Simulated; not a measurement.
**Phonons of Nb(100) film of 3 layers**

Question: is the lattice of Nb(100) film of 3 layers stable, and if so, what are its coupling constant and resistivity?

Program: an electronic-structure code. Level of theory: DFT PBEsol, scalar-relativistic, plane waves, PAW. Results are calculated unless marked as measured.

## (1) The starting structure

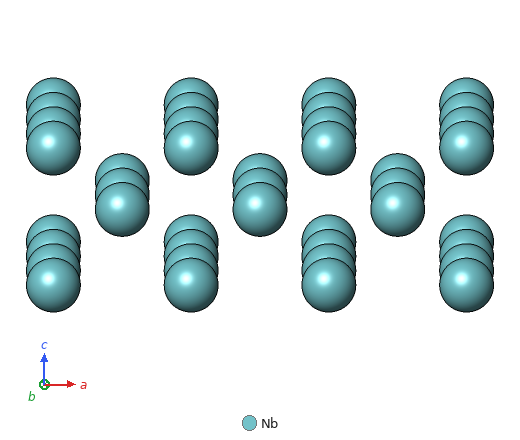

The cell as given, nearly edge on (niobium teal). 3×3×1 cells are drawn. Some periodic images of atoms are drawn too.

The cell holds 3 atoms: 3 Nb. Cell: a = 3.300 Å, b = 3.300 Å, c = 14.300 Å, α = 90.0°, β = 90.0°, γ = 90.0°. It derives from Nb. Vacuum lies along c.

Structure file:

```cif
data_structure
_symmetry_space_group_name_H-M 'P 1'
_symmetry_Int_Tables_number 1
_cell_length_a 3.3000
_cell_length_b 3.3000
_cell_length_c 14.3000
_cell_angle_alpha 90.000
_cell_angle_beta 90.000
_cell_angle_gamma 90.000
_cell_volume 155.73
loop_
_atom_site_label
_atom_site_type_symbol
_atom_site_fract_x
_atom_site_fract_y
_atom_site_fract_z
_atom_site_occupancy
Nb1 Nb 0.00000 0.00000 0.38462 1
Nb2 Nb 0.50000 0.50000 0.50000 1
Nb3 Nb 0.00000 0.00000 0.61538 1
```

## (2) Rough relaxation

The start is far from rest, so a relaxation with loose thresholds does the first part.

input.yaml

```yaml
crystal:
  lattice:
    - [3.3, 0.0, 0.0]
    - [0.0, 3.3, 0.0]
    - [0.0, 0.0, 14.3]
  atoms:
    - { symbol: Nb, position: [0.0, 0.0, 0.38461538] }
    - { symbol: Nb, position: [0.5, 0.5, 0.5] }
    - { symbol: Nb, position: [0.0, 0.0, 0.61538462] }
  periodic: [true, true, false]
kpoints:
  mp_grid: { grid: [6, 6, 1] }
hamiltonian:
  xc: pbesol
scf:
  occupations: { method: gaussian, width: 0.1 }
output:
  forces: true
  stress: true
  eigenvalues: true
relax:
  adjacent_minimum: "off"
  f_tol: 0.05
  max_steps: 80
  cell: { stress_2d_tol: 0.02 }
```

Started as:

```console
$ dft run input.yaml --threads 4 --pin off --max-ram 16384MiB --backend cpu --events-out ev --progress --plain --runs-dir out
```

Numbers of over 12 decimals in the logs are rounded to 6 here.

Log:

```text
Warning: crystal.periodic: the lattice vector that does not repeat stood 0.000° off the slab's normal, 14.300 Å along it as the deck builds it. The run solves the slab on a vector along the normal, 30.400 Å long, with every atom where it was (on the deck's vector they left 11.00 Å outside them, and the widest stretch free of ions among them is 1.65 Å). A fractional position that the run reports is one of the run's ce [...]
The last accepted step is kept in <dir> (removed where the run ends without a failure and the disk answers)
crystal.periodic: the lattice vector that does not repeat stood 0.000° off the slab's normal, 14.300 Å along it as the deck builds it. The run solves the slab on a vector along the normal, 30.400 Å long, with every atom where it was (on the deck's vector they left 11.00 Å outside them, and the widest stretch free of ions among them is 1.65 Å). A fractional position that the run reports is one of the run's cell, which [...]
Engine: dft, aarch64-unknown-linux-gnu
Pseudopotentials: kind: paw
Pseudopotential: Nb, paw, valence charge 13, recommended cutoff 420 eV (normal), Nb.paw
Functional definition: PBEsol
  exchange = pbesol_x
  correlation = pbesol_c
Crystal: 3 atoms, lattice volume = 331.056 Å³
Basis set: ecut = 420 eV, 6525 PW (Γ), exchange–correlation on 48×48×432 points (8 copies of the dense FFT grid, shifted against one another)
Bands: 24, of which v1, the nominal top of the filled ones, is band 20 counted from 1 (19 counted from 0)
Symmetry: 16 space group operations
Space group: P4/mmm (ITA 123), of the structure as read, at distance tolerance 6.9e-5 Å
k-points: 10 of 36
Non-local potential: Nb, projectors of the file, l = 0: 3, l = 1: 2, l = 2: 2, l = 3: 1
PAW form: soft (Blöchl's): semilocal exchange-correlation on the pseudo side does not see the compensation charge
PAW frozen core: Nb, regenerated for the run's functional, and the local potential with it (the file was generated under x = pbe(κ = 0.804, μ = 0.219515), c = pbe(β = 0.066725))
PAW one-centre angular grid: Nb, 590 points (default); XC on 64 Gauss nodes
Initial density: superposition of atomic densities (neutral atoms: chi_scale 0, normalization atom), corrected by the library's trained network
Initial wavefunctions: pseudopotential atomic-orbital guess
Functional: x = pbesol(κ = 0.804, μ = 0.123457), c = pbesol(β = 0.046)
SCF iter   1: F=—  HF=-13482.463138 eV  |F-HF|=—  |Δ(HF+E_count)|=         —  Δρ=3.11e-3  dr2=1.28e-1  ethr=1.77e-3  ⟨swp⟩=9.7  Hψ=1612  notcnv=0
preconditioner: auto → LDOS  [insulator: Δε(μ)=0.189 eV  Ē_g=2.744 eV  σ=0.100 eV  W_gap=0.68  n_scr=22 (ndim 8)  ℏωp=7.9 eV  f_vac=0.736  D(μ)=2.79/eV (n_scr^D=10)  ε∞_Penn≈9.3  β→1.0]
SCF iter   2: F=—  HF=-13482.474890 eV  |F-HF|=—  |Δ(HF+E_count)|=   1.18e-2  Δρ=3.61e-3  dr2=3.06e-1  ethr=3.29e-4  ⟨swp⟩=3.2  Hψ=567  notcnv=0  defer=2  recentre
SCF iter   3: F=—  HF=-13482.449206 eV  |F-HF|=—  |Δ(HF+E_count)|=   2.57e-2  Δρ=9.02e-4  dr2=1.12e-2  ethr=3.29e-4  ⟨swp⟩=2.4  Hψ=384  notcnv=0  defer=2
SCF iter   4: F=—  HF=-13482.448958 eV  |F-HF|=—  |Δ(HF+E_count)|=   2.48e-4  Δρ=2.72e-4  dr2=4.21e-4  ethr=2.86e-5  ⟨swp⟩=2.9  Hψ=395  notcnv=0  defer=1
SCF iter   5: F=—  HF=-13482.448942 eV  |F-HF|=—  |Δ(HF+E_count)|=   1.68e-5  Δρ=7.27e-5  dr2=3.23e-5  ethr=1.08e-6  ⟨swp⟩=3.6  Hψ=500  notcnv=0  defer=1
SCF iter   6: F=—  HF=-13482.449118 eV  |F-HF|=—  |Δ(HF+E_count)|=   1.76e-4  Δρ=4.64e-5  dr2=1.55e-5  ethr=8.27e-8  ⟨swp⟩=3.6  Hψ=550  notcnv=0
SCF iter   7: F=—  HF=-13482.449118 eV  |F-HF|=—  |Δ(HF+E_count)|=   1.52e-7  Δρ=9.52e-6  dr2=5.07e-7  ethr=3.97e-8  ⟨swp⟩=2.9  Hψ=373  notcnv=0
iter 8 did not close the SCF: its close was put off until two iterations running show no level that it waits for move by more than its bar (scf_convergence_deferred on its scf_iter line)
SCF iter   8: F=-13482.449118 eV  HF=-13482.449118 eV  |F-HF|=9.88e-9  |Δ(HF+E_count)|=   7.34e-7  Δρ=2.81e-6  dr2=7.30e-8  ethr=2.56e-10  ⟨swp⟩=13.3  Hψ=1540  notcnv=0
iter 9 did not close the SCF: its close was put off until two iterations running show no level that it waits for move by more than its bar (scf_convergence_deferred on its scf_iter line)
SCF iter   9: F=-13482.449119 eV  HF=-13482.449119 eV  |F-HF|=1.72e-9  |Δ(HF+E_count)|=   4.22e-8  Δρ=7.71e-7  dr2=1.41e-8  ethr=1.87e-10  ⟨swp⟩=3.6  Hψ=956  notcnv=0
SCF iter  10: F=-13482.449119 eV  HF=-13482.449119 eV  |F-HF|=2.67e-10  |Δ(HF+E_count)|=   9.15e-9  Δρ=3.55e-7  dr2=1.79e-9  ethr=3.63e-11  ⟨swp⟩=3.9  Hψ=827  notcnv=0
SCF 1 converged in 10 iterations: F = -13482.449119 eV  dr2 = 1.79e-9
  greatest PAW one-centre occupation: 0.998 electrons in one spin orbital (limit 2), on the Nb atom at site 1 (counted from 0), in its partial waves of l = 0
relax step   1: F+E_penalty+E_count = -13482.44911852 eV  Δ(F+E_penalty+E_count) = +0.000e0 eV  max|allowed force component| = 2.238e0 eV/Å  Δτ_max = 0.0000 Å  P = -9.991 N/m  Ω = 331.056 Å³  fix = [c, alpha, beta]  reactions: c +0.000 N/m  (10 SCF iters, dr2 threshold 1.00e-7 eV, accepted)
Crystal: 3 atoms, lattice volume = 323.004 Å³
Basis set: ecut = 420 eV, 6397 PW (Γ), exchange–correlation on 48×48×432 points (8 copies of the dense FFT grid, shifted against one another)
Initial density: handed on by an earlier stage of this run
Initial wavefunctions: those handed on with the density
SCF iter   1: F=—  HF=-13483.271172 eV  |F-HF|=—  |Δ(HF+E_count)|=         —  Δρ=1.37e-2  dr2=1.52e0  ethr=3.10e-3  ⟨swp⟩=15.2  Hψ=1626  notcnv=0
preconditioner: auto → LDOS  [insulator: Δε(μ)=0.291 eV  Ē_g=3.271 eV  σ=0.100 eV  W_gap=0.78  n_scr=18 (ndim 8)  ℏωp=8.0 eV  f_vac=0.751  D(μ)=1.17/eV (n_scr^D=6)  ε∞_Penn≈7.0  β→1.0]
SCF iter   2: F=—  HF=-13483.556773 eV  |F-HF|=—  |Δ(HF+E_count)|=   2.86e-1  Δρ=1.67e-2  dr2=5.05e0  ethr=3.10e-3  ⟨swp⟩=3.4  Hψ=550  notcnv=0  defer=3  recentre
SCF iter   3: F=—  HF=-13483.116265 eV  |F-HF|=—  |Δ(HF+E_count)|=   4.41e-1  Δρ=5.74e-3  dr2=2.65e-1  ethr=3.10e-3  ⟨swp⟩=3.2  Hψ=483  notcnv=0  defer=3
SCF iter   4: F=—  HF=-13483.083582 eV  |F-HF|=—  |Δ(HF+E_count)|=   3.27e-2  Δρ=1.07e-3  dr2=6.74e-3  ethr=6.80e-4  ⟨swp⟩=2.9  Hψ=459  notcnv=0  defer=2
SCF iter   5: F=—  HF=-13483.081912 eV  |F-HF|=—  |Δ(HF+E_count)|=   1.67e-3  Δρ=2.53e-4  dr2=6.78e-4  ethr=1.73e-5  ⟨swp⟩=3.5  Hψ=485  notcnv=0  defer=2
SCF iter   6: F=—  HF=-13483.081999 eV  |F-HF|=—  |Δ(HF+E_count)|=   8.74e-5  Δρ=7.09e-5  dr2=5.76e-5  ethr=1.74e-6  ⟨swp⟩=3.0  Hψ=433  notcnv=0  defer=2
[...]
Crystal: 3 atoms, lattice volume = 312.357 Å³
Basis set: ecut = 420 eV, 6133 PW (Γ), exchange–correlation on 48×48×432 points (8 copies of the dense FFT grid, shifted against one another)
iter 1 solved again at ethr=7.13e-5 eV; its pass at ethr=3.10e-3 eV (dr2=2.78e-2 eV) is discarded
SCF iter   1: F=—  HF=-13483.108362 eV  |F-HF|=—  |Δ(HF+E_count)|=         —  Δρ=1.49e-3  dr2=3.01e-2  ethr=7.13e-5  ⟨swp⟩=3.2  Hψ=1953  notcnv=0
preconditioner: auto → LDOS  [metal: Δε(μ)=0.070 eV  Ē_g=3.237 eV  σ=0.100 eV  W_gap=0.37  n_scr=18 (ndim 8)  ℏωp=8.1 eV  f_vac=0.750  D(μ)=1.82/eV (n_scr^D=8)  β→1.0]
SCF iter   2: F=—  HF=-13483.112406 eV  |F-HF|=—  |Δ(HF+E_count)|=   4.04e-3  Δρ=2.22e-3  dr2=6.93e-2  ethr=7.13e-5  ⟨swp⟩=2.9  Hψ=444  notcnv=0  recentre
SCF iter   3: F=—  HF=-13483.105624 eV  |F-HF|=—  |Δ(HF+E_count)|=   6.78e-3  Δρ=5.60e-4  dr2=3.90e-3  ethr=7.13e-5  ⟨swp⟩=2.8  Hψ=372  notcnv=0
SCF iter   4: F=—  HF=-13483.105247 eV  |F-HF|=—  |Δ(HF+E_count)|=   3.77e-4  Δρ=1.16e-4  dr2=7.84e-5  ethr=1.00e-5  ⟨swp⟩=3.1  Hψ=398  notcnv=0
SCF iter   5: F=—  HF=-13483.105396 eV  |F-HF|=—  |Δ(HF+E_count)|=   1.49e-4  Δρ=2.99e-5  dr2=3.52e-6  ethr=2.01e-7  ⟨swp⟩=3.7  Hψ=499  notcnv=0
SCF iter   6: F=—  HF=-13483.105398 eV  |F-HF|=—  |Δ(HF+E_count)|=   2.46e-6  Δρ=1.36e-5  dr2=1.12e-6  ethr=9.01e-9  ⟨swp⟩=3.3  Hψ=528  notcnv=0
iter 7 did not close the SCF: its close was put off until two iterations running show no level that it waits for move by more than its bar (scf_convergence_deferred on its scf_iter line)
SCF iter   7: F=-13483.105398 eV  HF=-13483.105398 eV  |F-HF|=3.43e-8  |Δ(HF+E_count)|=   1.91e-7  Δρ=3.38e-6  dr2=5.59e-8  ethr=7.69e-10  ⟨swp⟩=8.4  Hψ=1551  notcnv=0
iter 8 did not close the SCF: its close was put off until two iterations running show no level that it waits for move by more than its bar (scf_convergence_deferred on its scf_iter line)
SCF iter   8: F=-13483.105398 eV  HF=-13483.105398 eV  |F-HF|=1.58e-8  |Δ(HF+E_count)|=   4.90e-8  Δρ=1.58e-6  dr2=2.30e-8  ethr=1.43e-10  ⟨swp⟩=4.0  Hψ=1017  notcnv=0
SCF iter   9: F=-13483.105398 eV  HF=-13483.105398 eV  |F-HF|=9.90e-10  |Δ(HF+E_count)|=   1.12e-9  Δρ=2.36e-7  dr2=3.84e-10  ethr=5.90e-11  ⟨swp⟩=3.3  Hψ=860  notcnv=0
SCF 3 converged in 9 iterations: F = -13483.105398 eV  dr2 = 3.84e-10
relax step   3: F+E_penalty+E_count = -13483.10539789 eV  Δ(F+E_penalty+E_count) = -2.322e-2 eV  max|allowed force component| = 2.149e-2 eV/Å  Δτ_max = 0.0126 Å  P = +0.456 N/m  Ω = 312.357 Å³  energy of the carried Pulay correction = +3.644e-4 eV  fix = [c, alpha, beta]  reactions: c +0.000 N/m  (9 SCF iters, dr2 threshold 3.00e-7 eV, accepted)
[...]
relax step   4: F+E_penalty+E_count = -13483.10604408 eV  Δ(F+E_penalty+E_count) = -6.462e-4 eV  max|allowed force component| = 4.037e-3 eV/Å  Δτ_max = 0.0027 Å  P = -0.011 N/m  Ω = 313.946 Å³  energy of the carried Pulay correction = +3.326e-4 eV  fix = [c, alpha, beta]  reactions: c +0.000 N/m  (5 SCF iters, dr2 threshold 2.93e-7 eV, accepted)
Initial wavefunctions: pseudopotential atomic-orbital guess (no wavefunctions were taken with the density)
iter 1 solved again at ethr=3.84e-8 eV; its pass at ethr=3.10e-3 eV (dr2=1.50e-5 eV) is discarded
SCF iter   1: F=—  HF=-13483.105513 eV  |F-HF|=—  |Δ(HF+E_count)|=         —  Δρ=2.86e-5  dr2=3.43e-7  ethr=3.84e-8  ⟨swp⟩=7.4  Hψ=2950  notcnv=0
preconditioner: auto → LDOS  [metal: Δε(μ)=0.036 eV  Ē_g=3.201 eV  σ=0.100 eV  W_gap=0.20  n_scr=18 (ndim 8)  ℏωp=8.1 eV  f_vac=0.750  D(μ)=1.82/eV (n_scr^D=8)  β→1.0]
SCF iter   2: F=—  HF=-13483.105686 eV  |F-HF|=—  |Δ(HF+E_count)|=   1.73e-4  Δρ=4.60e-6  dr2=6.59e-8  ethr=8.80e-10  ⟨swp⟩=3.0  Hψ=527  notcnv=0
SCF iter   3: F=—  HF=-13483.105686 eV  |F-HF|=—  |Δ(HF+E_count)|=   4.74e-9  Δρ=3.00e-6  dr2=5.73e-8  ethr=1.69e-10  ⟨swp⟩=3.9  Hψ=633  notcnv=0
SCF iter   4: F=—  HF=-13483.105686 eV  |F-HF|=—  |Δ(HF+E_count)|=  1.69e-10  Δρ=1.15e-6  dr2=4.86e-9  ethr=1.47e-10  ⟨swp⟩=2.3  Hψ=333  notcnv=0
SCF iter   5: F=—  HF=-13483.105686 eV  |F-HF|=—  |Δ(HF+E_count)|=  4.91e-10  Δρ=2.98e-7  dr2=3.82e-10  ethr=1.25e-11  ⟨swp⟩=3.3  Hψ=532  notcnv=0
SCF iter   6: F=—  HF=-13483.105686 eV  |F-HF|=—  |Δ(HF+E_count)|=  3.44e-10  Δρ=9.17e-8  dr2=7.48e-11  ethr=1.00e-12  ⟨swp⟩=3.8  Hψ=541  notcnv=0
SCF iter   7: F=-13483.105686 eV  HF=-13483.105686 eV  |F-HF|=1.02e-10  |Δ(HF+E_count)|=  1.96e-10  Δρ=2.45e-8  dr2=1.72e-12  ethr=1.00e-12  ⟨swp⟩=11.9  Hψ=1819  notcnv=0
SCF 5 converged in 7 iterations: F = -13483.105686 eV  dr2 = 1.72e-12
relax step   5: F+E_penalty+E_count = -13483.10568575 eV  Δ(F+E_penalty+E_count) = +3.583e-4 eV  max|allowed force component| = 3.891e-3 eV/Å  Δτ_max = 0.0000 Å  P = -0.010 N/m  Ω = 313.946 Å³  fix = [c, alpha, beta]  reactions: c +0.000 N/m  stress off target by 1.04e-2 N/m on what of the cell is left free  SCF on the basis re-selected at this cell (its energy is not comparable with the rows above)  (7 SCF iters)
basis re-selected at this cell: Δ(F+E_penalty+E_count) = +3.583e-4 eV, ΔP = +0.000 N/m vs the last step (what re-selecting the basis moved, of the pressure what is left beyond the Pulay correction that the steps carried, after the strain that the cell walked since its last selection, with what the two solves' SCF thresholds leave and, on support functions, any second-order correction that the steps lacked; it is no m [...]
SCF converged after 7 iterations
Free energy (F): -13483.105686 eV
Harris-Foulkes:  -13483.105686 eV  (|F-HF|=1.02e-10)
Internal energy: -13483.096574 eV  (E = F + TS)
E sigma→0 (E₀):  -13483.101130 eV
Entropy (-TS):   -0.009112 eV (-3.037 meV/atom)
Fermi energy:    -3.644658 eV
--- Per-component energies (eV) ---
  E_band       = -1053.181072
  E_kinetic    = 1186.335902
  E_local      = -83826.495666  (includes V_loc(G=0)·N_el)
  E_nonlocal   = 369.072720
  E_hartree    = 41090.687043
  E_xc         = -521.435717
  E_vxc        = -634.851917  (∫ρ·V_xc dr)
  E_paw        = -9054.667042  (= ΣΔE_a)
  E_vpaw       = -328.616446  (= ΣTr[D̂ρ^β])
  E_aug_tail   = 0.000020  (compensation charges beyond the density's cutoff)
  E_ewald      = 37272.840040
  E_core_change = 0.566127  (= ΣΔE_core)
  E_smearing   = -0.009112  (= −TS)
  E_closure    = -0.000000  (closes the sum)
  Σ components = -13483.105686   (vs F -13483.105686, Δ=0.00e0)
--- Forces (eV/Å), atoms counted from 1 ---
  atom   1  Nb     0.00000000     0.00000000     0.00389126
  atom   2  Nb     0.00000000     0.00000000     0.00000000
  atom   3  Nb     0.00000000     0.00000000    -0.00389126
  max |Σ_I F_I| component: 0.00e0 eV/Å
--- 2D stress c σ (N/m, compression-positive) ---
       -0.010398       0.000000       0.000000
        0.000000      -0.010398       0.000000
        0.000000       0.000000       0.000000
  P = ½ c Tr σ = -0.0104 N/m
--- Band table (eV; the first three rows and the last of 10) ---
  k-point 0: bands = [... 16 lower, -5.3339, -3.6581, -3.6218, -3.4733, -3.4156, -3.4156, -2.9531, -2.9531]
  k-point 1: bands = [... 16 lower, -5.0662, -4.5160, -4.4179, -3.9432, -3.3154, -2.9355, -2.3781, -2.2856]
  k-point 2: bands = [... 16 lower, -5.2887, -4.8417, -4.7755, -4.1214, -2.6412, -2.5956, -2.1973, -1.6007]
  k-point 9: bands = [... 16 lower, -5.2036, -4.8692, -4.8692, -2.0359, -2.0359, -1.4733, -1.0369, -0.1027]
--- Relaxed structure (4 steps of the walk, 4 accepted, 1 SCFs on fresh bases) ---
  F+E_penalty+E_count = -13483.10568575 eV   max|allowed force component| = 3.891e-3 eV/Å   (the final SCF, on the basis selected at the relaxed cell)
  cell:  # Å, volume = 313.9459 Å³
    - [3.213591, 0, 0.0]
    - [0, 3.213591, 0.0]
    - [0.0, 0.0, 30.400000]
  atoms:
    - { symbol: Nb, position: [0, 0, 0.187018] }
    - { symbol: Nb, position: [0.5, 0.5, 0.235197] }
    - { symbol: Nb, position: [0, 0, 0.283377] }
```

Elapsed: 8.6 s, on 4 threads of Arm Neoverse V2, shared host; peak memory 0.6 GiB; 32 s of CPU time.

Step by step:

```
step  energy less that of the first step (eV)  largest force component (eV/Å)  volume (Å³)
   1                                   0.0000                          2.2384       331.06
   2                                  -0.6331                          0.1730       323.00
   3                                  -0.6563                          0.0215       312.36
   4                                  -0.6569                          0.0040       313.95
  5*                                  -0.6566                          0.0039       313.95
```

Relaxation steps marked * repeat the geometry before them on a plane-wave basis chosen anew for their cell, so energy and pressure can jump there.

Forces are held to the 16 operations that the run works with; a distortion that breaks them can't arise in this run.

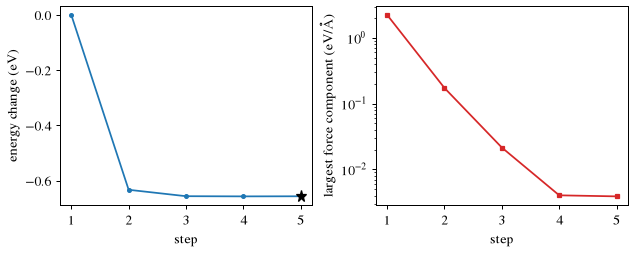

Energy and largest force along the relaxation. Stars mark steps on a basis chosen anew.

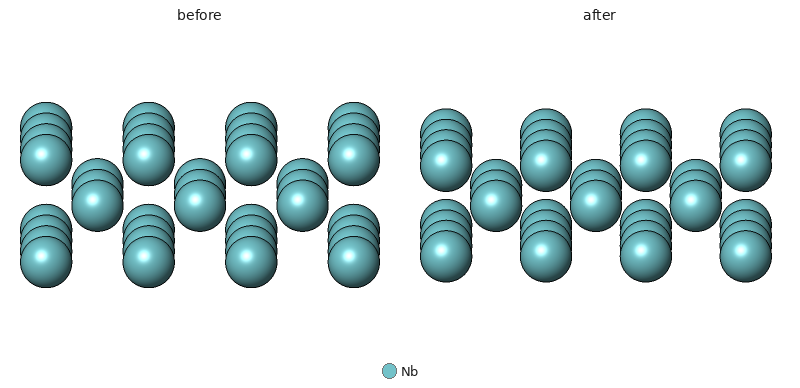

Before and after, at one scale.

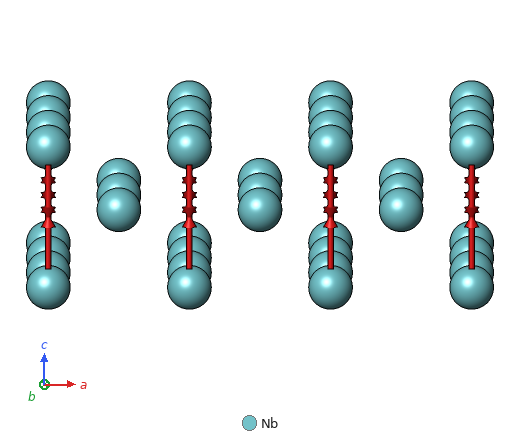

Displacements in the relaxation, exaggerated, measured against the changing cell; the longest in the cell stands for 0.19 Å. 3×3×1 cells are drawn. Some periodic images of atoms are drawn too.

```
cell as run  before  after  change
      a (Å)   3.300  3.214  -2.6 %
      b (Å)   3.300  3.214  -2.6 %
```

The atoms that moved most (Å, along periodic axes as changes of fractional coordinates times the final cell, across vacuum about the mean position):

```
atom     dx     dy      dz  length
 Nb3  0.000  0.000  -0.185   0.185
 Nb1  0.000  0.000   0.185   0.185
```

Final coordinates:

```cif
data_structure
_symmetry_space_group_name_H-M 'P 1'
_symmetry_Int_Tables_number 1
_cell_length_a 3.2136
_cell_length_b 3.2136
_cell_length_c 30.4000
_cell_angle_alpha 90.000
_cell_angle_beta 90.000
_cell_angle_gamma 90.000
_cell_volume 313.95
loop_
_atom_site_label
_atom_site_type_symbol
_atom_site_fract_x
_atom_site_fract_y
_atom_site_fract_z
_atom_site_occupancy
Nb1 Nb 0.00000 0.00000 0.18702 1
Nb2 Nb 0.50000 0.50000 0.23520 1
Nb3 Nb 0.00000 0.00000 0.28338 1
```

Numbers from this step:

```yaml
metallic_on_mesh: yes
gap_on_the_k_mesh: 0 eV
```

The relaxation ends with a largest force component of 0.0039 eV/Å.

## (3) Relaxation

Lattice constant and positions set the bands and the force constants, so the cell is relaxed first.

input.yaml, the sections that differ from step 2:

```yaml
crystal:
  lattice:
    - [3.2135912958, 0.0, 0.0]
    - [0.0, 3.2135912958, 0.0]
    - [0.0, 0.0, 30.400000264]
  atoms:
    - { symbol: Nb, position: [0.0, 0.0, 0.1870175389] }
    - { symbol: Nb, position: [0.5, 0.5, 0.2351973664] }
    - { symbol: Nb, position: [0.0, 0.0, 0.2833771939] }
  periodic: [true, true, false]
kpoints:
  mp_grid: { grid: [10, 10, 1] }
relax:
  adjacent_minimum: "off"
  f_tol: 0.005
  max_steps: 80
  cell: { stress_2d_tol: 0.02 }
# hamiltonian, scf, output: as in step 2
```

Log:

```text
[the first part of the log is left out]
  E_paw        = -9054.722690  (= ΣΔE_a)
  E_vpaw       = -328.687967  (= ΣTr[D̂ρ^β])
  E_aug_tail   = 0.000020  (compensation charges beyond the density's cutoff)
  E_ewald      = 37272.007135
  E_core_change = 0.566127  (= ΣΔE_core)
  E_smearing   = -0.009151  (= −TS)
  E_closure    = 0.000000  (closes the sum)
  Σ components = -13483.086626   (vs F -13483.086626, Δ=0.00e0)
--- Forces (eV/Å), atoms counted from 1 ---
  atom   1  Nb     0.00000000     0.00000000     0.00016317
[...]
0.001198       0.000000       0.000000
        0.000000       0.001198       0.000000
        0.000000       0.000000       0.000000
  P = ½ c Tr σ = 0.0012 N/m
--- Band table (eV; the first three rows and the last of 21) ---
[...]
--- Relaxed structure (3 steps of the walk, 2 accepted, 1 SCFs on fresh bases) ---
[...]
cell:  # Å, volume = 314.0541 Å³
    - [3.214145, 0, 0.0]
    - [0, 3.214145, 0.0]
    - [0.0, 0.0, 30.400000264]
  atoms:
    - { symbol: Nb, position: [0, 0, 0.187095] }
    - { symbol: Nb, position: [0.5, 0.5, 0.235197] }
    - { symbol: Nb, position: [0, 0, 0.283300] }
```

The job ended after 13 s (4 threads; peak memory 0.67 GiB).

Little changed from the start: no atom moved by 0.005 Å and no cell edge by 0.1 %.

(Continued in part 2 of 3.)

[Logs are printed without paths, hosts, clocks, repeated set-up lines and the standing remarks that a program may print on its own settings, such as how far it seeks lower states.]

[Hosts, paths, dates, database ids (printed as entryN), source tags and the programs' standing remarks are cut or masked in the printed files.]
